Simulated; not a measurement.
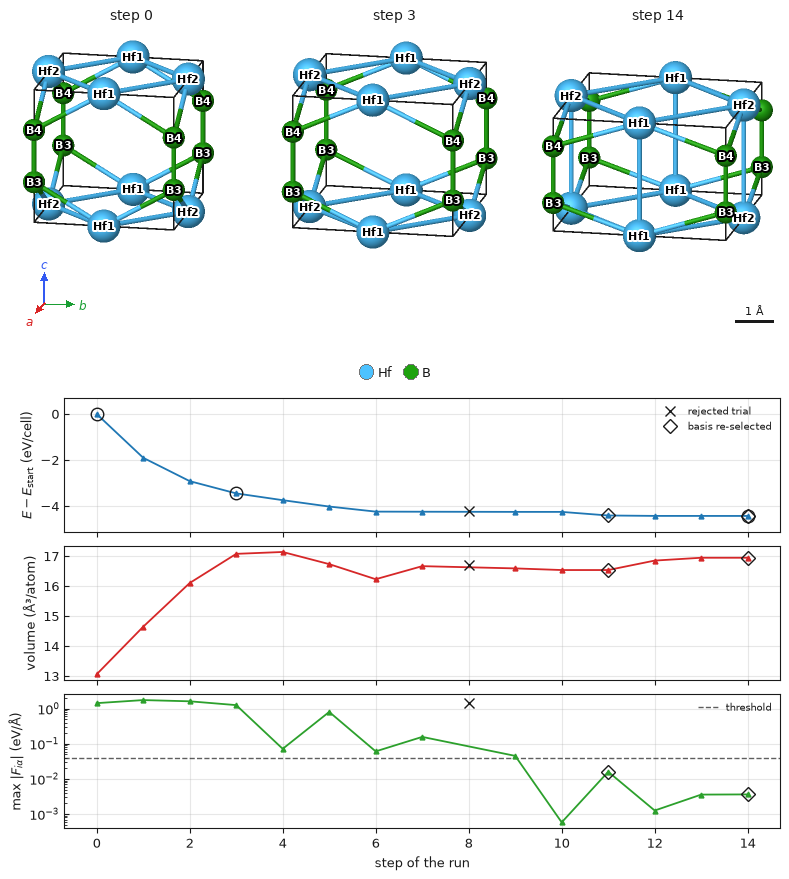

Frames of a relaxation of solid HfB (a generated structure, set up in P4/mmm) (coarse preliminary run), marked on the history of the run. A ball-and-stick model of the cell of the calculation, seen slightly off an axis.

Level of theory: DFT PBE, scalar-relativistic, plane waves, PAW.

Input
```yaml
crystal:
  lattice:
    - [3.78758019, 0.0, 0.0]
    - [0.0, 3.78758019, 0.0]
    - [0.0, 0.0, 3.64289064]
  atoms:
    - { symbol: Hf, position: [0.0, 0.5, 0.0] }
    - { symbol: Hf, position: [0.5, 0.0, 0.0] }
    - { symbol: B, position: [0.0, 0.0, 0.30268902] }
    - { symbol: B, position: [0.0, 0.0, 0.69731098] }
basis:
  ecutwfc: 420
kpoints:
  mp_grid: { grid: [4, 4, 6] }
hamiltonian:
  xc: pbe
scf:
  occupations: { method: gaussian, width: 0.1 }
  lower_state_search: "off"
output:
  forces: true
  stress: true
  eigenvalues: true
relax:
  adjacent_minimum: "off"
  f_tol: 0.04
  max_steps: 70
  cell: { stress_tol: 0.4 }
```

Run as
```bash
dft run input.yaml --threads 1 --pin off --max-ram 2560MiB --backend cpu --events-out ev --progress --plain --runs-dir out
```

Q: Describe the path.

A: After 11 accepted moves (14 points after the start) the energy has fallen by 4.420 eV per cell of the calculation. The largest force component goes from 1.4 to 0.0036 eV/Å. The pressure goes from 59.87 to 0.02 GPa. The line search rejected the trial step at point 8 of the run, counted from 0. At 2 points the geometry stayed and the basis and grid were re-selected for the new cell (energy shift of 0.156 eV per cell of the calculation at most each time). The largest moves relative to the cell, 0.17 Å, are those of B3 and B4. B4 goes along +c. Hf stays in place. Cell: a = b 3.788 → 4.678 Å (+23.5 %), c 3.643 → 3.099 Å (−14.9 %). Volume +29.8 %. Among the contacts that change: B3–B4 2.205 → 1.541 Å, Hf1–Hf2 2.678 → 3.308 Å, Hf1–Hf1 3.643 → 3.099 Å, Hf1–B3 2.191 → 2.463 Å. New near contacts form: B3–B4 (2.21 → 1.54 Å). Among the angles between lasting bonds that change: Hf1–B3–Hf1 119.6° → 143.5°, Hf1–B3–B4 120.2° → 108.2°, Hf1–B3–Hf2 75.3° → 84.4°. The space group stays P4/mmm (No. 123). The run took 42 s on 1 thread of Intel(R) Xeon(R) Platinum 8488C (Sapphire Rapids), on a shared host, peak memory 0.4 GiB. Energy changes below include the shifts from bases selected anew. From step 0 to 3: B atoms move most (0.11 Å), volume +30.7 %, energy −3.442 eV per cell of the calculation. From step 3 to 14: B atoms move most (0.07 Å), volume −0.8 %, energy −0.978 eV per cell of the calculation.

Limits of the set-up: the k-point mesh may be coarse for a cell with partly filled bands.
